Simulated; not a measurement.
# Geometry relaxation, with input and output: B₃P₃H₂ (part 4 of 4)

The same run, continued: B₃P₃H₂ (8 atoms in the cell); DFT PBE, scalar-relativistic, plane waves, PAW, spin-polarised; cutoff 420 eV, 1×1×17 k-mesh, Gaussian smearing of 0.05 eV, collinear spins. It belongs to a series of runs on one base structure; here: zigzag ribbon, 3 formula units a period, edges capped with H, edge spins opposed.

Geometry of the input (Å; fractional positions):
```
18.1000  0.0000  0.0000
0.0000  9.3000  0.0000
0.0000  0.0000  3.2140
B  0.3782  0.5000  1.0000
B  0.5320  0.5000  0.5000
B  0.6858  0.5000  1.0000
P  0.3269  0.5000  0.5000
P  0.4807  0.5000  0.0000
P  0.6345  0.5000  0.5000
H  0.7515  0.5000  1.0000
H  0.2485  0.5000  0.5000
```

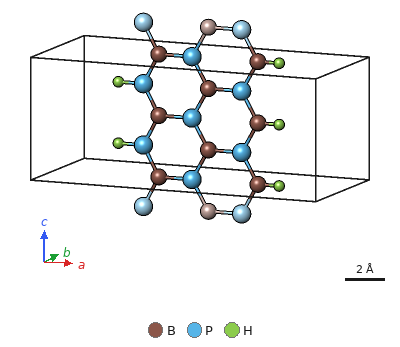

The geometry at step 3 of the log (ball-and-stick view of the 2 repeat of the cell, with the vacuum cut short, seen slightly off an axis; neighbours outside the cell are drawn fainter).

Output, continued
```
--- Per-component energies (eV) ---
  E_band       = -232.083926
  E_kinetic    = 380.851383
  E_local      = -3606.965570  (includes V_loc(G=0)·N_el)
  E_nonlocal   = 141.455957
  E_hartree    = 1600.185700
  E_xc         = -295.981634
  E_vxc        = -315.461335  (∫ρ·V_xc dr)
  E_paw        = -1945.377531  (= ΣΔE_a)
  E_vpaw       = -32.333241  (= ΣTr[D̂ρ^β])
  E_aug_tail   = -0.002517  (compensation charges beyond the density's cutoff)
  E_ewald      = 959.523859
  E_smearing   = -0.000000  (= −TS)
  E_closure    = -0.000000  (closes the sum)
  Σ components = -2766.310354   (vs F -2766.310354, Δ=0.00e0)
--- Forces (eV/Å), atoms counted from 1 ---
  atom   1  B      0.00270567     0.00000000     0.00000000
  atom   2  B     -0.00257342     0.00000000     0.00000000
  atom   3  B      0.00287964     0.00000000     0.00000000
  atom   4  P     -0.00030065     0.00000000     0.00000000
  atom   5  P     -0.00336391     0.00000000     0.00000000
  atom   6  P      0.00333490     0.00000000     0.00000000
  atom   7  H     -0.00001449     0.00000000     0.00000000
  atom   8  H     -0.00266773     0.00000000     0.00000000
  max |Σ_I F_I| component: 3.88e-9 eV/Å
--- Stress (GPa, compression-positive) ---
        0.004167       0.000000       0.000000
        0.000000       0.010246       0.000000
        0.000000       0.000000       0.006292
  P = ⅓ Tr σ = 0.0069 GPa (0.069 kbar)
--- Band table (eV; the first three rows and the last of 18) ---
  k-point 0 ↑: bands = ["-16.4099", "-15.6049", "-14.4974", "-10.8114", "-9.3009", "-7.2363", "-6.7949", "-6.5338", "-5.9071", "-5.8203", "-5.3322", "-4.9604", "-4.6697", "-0.5941", "-0.0851", "0.5271", "0.7387", "0.9106", "1.3165", "1.3458", "1.4391", "1.8124", "2.5543"]
  k-point 1 ↑: bands = ["-16.3714", "-15.5679", "-14.4634", "-10.7884", "-9.2903", "-7.2583", "-6.7524", "-6.7312", "-6.0464", "-5.8651", "-5.3436", "-5.1614", "-4.6277", "-0.6003", "0.1908", "0.7439", "0.7810", "0.9501", "1.3098", "1.4137", "1.5876", "1.8589", "2.4974"]
  k-point 2 ↑: bands = ["-16.2563", "-15.4579", "-14.3630", "-10.7240", "-9.2692", "-7.4530", "-7.1106", "-6.6252", "-6.5815", "-5.7396", "-5.6620", "-5.4199", "-4.5024", "-0.6322", "0.6847", "0.9235", "1.0415", "1.2627", "1.4094", "1.5593", "1.8468", "2.0531", "2.6710"]
  k-point 8 ↓: bands = ["-14.2257", "-13.9206", "-13.7181", "-11.1717", "-10.8820", "-10.4840", "-8.7468", "-7.8108", "-7.1172", "-6.7787", "-4.3331", "-3.9615", "-3.3140", "-1.8626", "-1.3143", "-0.8186", "0.3069", "0.6114", "2.2163", "2.6190", "3.8023", "4.1842", "4.3050"]
--- Relaxed structure (4 steps of the walk, 4 accepted, 1 SCFs on fresh bases) ---
  F+E_penalty+E_count = -2766.31035375 eV   max|allowed force component| = 3.364e-3 eV/Å   (the final SCF, on the basis selected at the relaxed cell)
  cell:  # Å, volume = 542.5917 Å³
    - [18.1, 0.0, 0.0]
    - [0.0, 9.3, 0.0]
    - [0.0, 0.0, 3.223380819850538]
  atoms:
    - { symbol: B, position: [0.3768931326991319, 0.5, 0.9999999999999999] }
    - { symbol: B, position: [0.5309341635410911, 0.5, 0.49999999999999994] }
    - { symbol: B, position: [0.6848005709753239, 0.5, 0.9999999999999999] }
    - { symbol: P, position: [0.32908009725856807, 0.5, 0.49999999999999994] }
    - { symbol: P, position: [0.4801639133420779, 0.5, 0.0] }
    - { symbol: P, position: [0.6342039072563643, 0.5, 0.49999999999999994] }
    - { symbol: H, position: [0.7508516414669452, 0.5, 0.9999999999999999] }
    - { symbol: H, position: [0.25119412046049766, 0.5, 0.49999999999999994] }
--- Löwdin populations: 8 sites ---
  site symbol       q [e]    m [muB]
     0      B      3.5782     0.0000
     1      B      3.5564     0.0000
     2      B      3.4120     0.0000
     3      P      4.4985    -0.0000
     4      P      4.3489    -0.0000
     5      P      4.3649    -0.0000
     6      H      0.8954    -0.0000
     7      H      0.9553     0.0000
  spilling = 0.015015 (of n_electrons = 26.000000)
```

File populations.tsv
```
# site	symbol	l	j	q_up	q_dn
# orbitals = lowdin
# n_electrons = 26.000000
# spilling = 0.015015
0	B	0_2S	-	0.436622	0.436622
0	B	1_2P	-	1.352458	1.352458
1	B	0_2S	-	0.444525	0.444525
1	B	1_2P	-	1.333692	1.333691
2	B	0_2S	-	0.451712	0.451712
2	B	1_2P	-	1.254293	1.254293
3	P	0_3S	-	0.550986	0.550986
3	P	1_3P	-	1.698267	1.698267
4	P	0_3S	-	0.541490	0.541490
4	P	1_3P	-	1.632977	1.632977
5	P	0_3S	-	0.546247	0.546247
5	P	1_3P	-	1.636195	1.636195
6	H	0_1S	-	0.447675	0.447675
7	H	0_1S	-	0.477668	0.477668
```

Trajectory as extended XYZ (Å, eV, eV/Å), 5 frames, from step=1 to step=5
```
8
Lattice="18.1000 0.0000 0.0000 0.0000 9.3000 0.0000 0.0000 0.0000 3.2140" Properties=species:S:1:pos:R:3:forces:R:3 step=1 energy=-2766.27697 pressure_GPa=-0.10
B     6.8455    4.6500    3.2140   -1.0404   0.0000   0.0000
B     9.6289    4.6500    1.6070   -0.2975   0.0000   0.0000
B    12.4123    4.6500    3.2140   -0.2421   0.0000   0.0000
P     5.9177    4.6500    1.6070    0.6923   0.0000   0.0000
P     8.7011    4.6500    0.0000    0.1889   0.0000   0.0000
P    11.4845    4.6500    1.6070    0.3360   0.0000   0.0000
H    13.6023    4.6500    3.2140    0.1187   0.0000   0.0000
H     4.4977    4.6500    1.6070    0.2441   0.0000   0.0000
8
Lattice="18.1000 0.0000 0.0000 0.0000 9.3000 0.0000 0.0000 0.0000 3.2295" Properties=species:S:1:pos:R:3:forces:R:3 step=2 energy=-2766.30498 pressure_GPa=-0.05
B     6.8374    4.6500    3.2295   -0.4525   0.0000   0.0000
B     9.6132    4.6500    1.6147   -0.1096   0.0000   0.0000
B    12.3902    4.6500    3.2295   -0.0474   0.0000   0.0000
P     5.9534    4.6500    1.6147    0.2388   0.0000   0.0000
P     8.6962    4.6500    0.0000    0.1163   0.0000   0.0000
P    11.4749    4.6500    1.6147    0.1423   0.0000   0.0000
H    13.5838    4.6500    3.2295    0.0457   0.0000   0.0000
H     4.5409    4.6500    1.6147    0.0663   0.0000   0.0000
8
Lattice="18.1000 0.0000 0.0000 0.0000 9.3000 0.0000 0.0000 0.0000 3.2230" Properties=species:S:1:pos:R:3:forces:R:3 step=3 energy=-2766.31007 pressure_GPa=-0.01
B     6.8192    4.6500    3.2230    0.0222   0.0000   0.0000
B     9.6101    4.6500    1.6115    0.0024   0.0000   0.0000
B    12.3980    4.6500    3.2230   -0.0134   0.0000   0.0000
P     5.9540    4.6500    1.6115    0.0049   0.0000   0.0000
P     8.6893    4.6500    0.0000    0.0142   0.0000   0.0000
P    11.4812    4.6500    1.6115   -0.0180   0.0000   0.0000
H    13.5936    4.6500    3.2230   -0.0015   0.0000   0.0000
H     4.5446    4.6500    1.6115   -0.0107   0.0000   0.0000
8
Lattice="18.1000 0.0000 0.0000 0.0000 9.3000 0.0000 0.0000 0.0000 3.2234" Properties=species:S:1:pos:R:3:forces:R:3 step=4 energy=-2766.31013 pressure_GPa=0.01
B     6.8218    4.6500    3.2234    0.0027   0.0000   0.0000
B     9.6099    4.6500    1.6117   -0.0026   0.0000   0.0000
B    12.3949    4.6500    3.2234    0.0029   0.0000   0.0000
P     5.9563    4.6500    1.6117   -0.0003   0.0000   0.0000
P     8.6910    4.6500    0.0000   -0.0034   0.0000   0.0000
P    11.4791    4.6500    1.6117    0.0033   0.0000   0.0000
H    13.5904    4.6500    3.2234    0.0000   0.0000   0.0000
H     4.5466    4.6500    1.6117   -0.0027   0.0000   0.0000
8
Lattice="18.1000 0.0000 0.0000 0.0000 9.3000 0.0000 0.0000 0.0000 3.2234" Properties=species:S:1:pos:R:3:forces:R:3 step=5 energy=-2766.31035 pressure_GPa=0.01
B     6.8218    4.6500    3.2234    0.0027   0.0000   0.0000
B     9.6099    4.6500    1.6117   -0.0026   0.0000   0.0000
B    12.3949    4.6500    3.2234    0.0029   0.0000   0.0000
P     5.9563    4.6500    1.6117   -0.0003   0.0000   0.0000
P     8.6910    4.6500    0.0000   -0.0034   0.0000   0.0000
P    11.4791    4.6500    1.6117    0.0033   0.0000   0.0000
H    13.5904    4.6500    3.2234    0.0000   0.0000   0.0000
H     4.5466    4.6500    1.6117   -0.0027   0.0000   0.0000
```

Key numbers

- outcome: converged
- electrons treated: 26
- free energy: −2766.3104 eV
- Fermi energy: −2.559 eV
- gap on the k-point mesh: 1.29 eV
- net moment of the cell: 0.00 μB
- integrated absolute moment: 0.00 μB
- final volume: 542.59 Å³
- largest force (length of the vector) at the end: 0.003 eV/Å
- hardware: 4 threads of Intel Xeon (Sapphire Rapids), 32 GiB of memory available, shared host
- wall time: 49 s (CPU time 3.1 min)
- peak memory: 1 GiB

Remarks

Warnings of the run: starting moments were lost or changed; the exchange-correlation potential is rough where the density is thin.
